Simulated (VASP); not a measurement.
Consider Se.

```yaml
crystal:
  lattice:
    - [2.63497, 0.00000, 0.00000]
    - [0.00000, 2.63497, 0.00000]
    - [0.00000, 0.00000, 4.35487]
  atoms:
    - { symbol: Se, position: [0.50000, 0.50000, 0.00000] }
```

Space group P4/mmm; a generated structure, not necessarily the stable one.

Computed with VASP, Kohn-Sham DFT of a periodic cell, revPBE with D3, spin-orbit coupling, VASP PAW PBE potentials, recommended.

### What can the converged valence pseudo-density tell about the bonding?

Se–Se (2.63 Å): ρ is about 0.4 e/Å³ halfway.

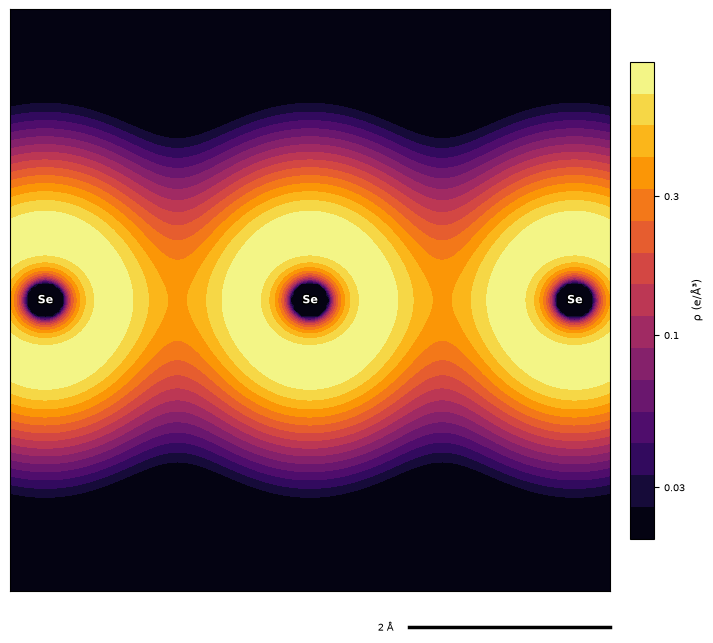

Computed valence pseudo-density on the (101) plane of the conventional cell. 

The density is the valence pseudo-density of a PAW calculation; it isn't the true density close to the nuclei.

Run time: the VASP run behind this took 15 s on one MPI rank of AMD EPYC 9R45 (Zen 5). Command: `mpirun -np 1 vasp_ncl > vasp.out`. The host was shared with other jobs, which can slow a run.
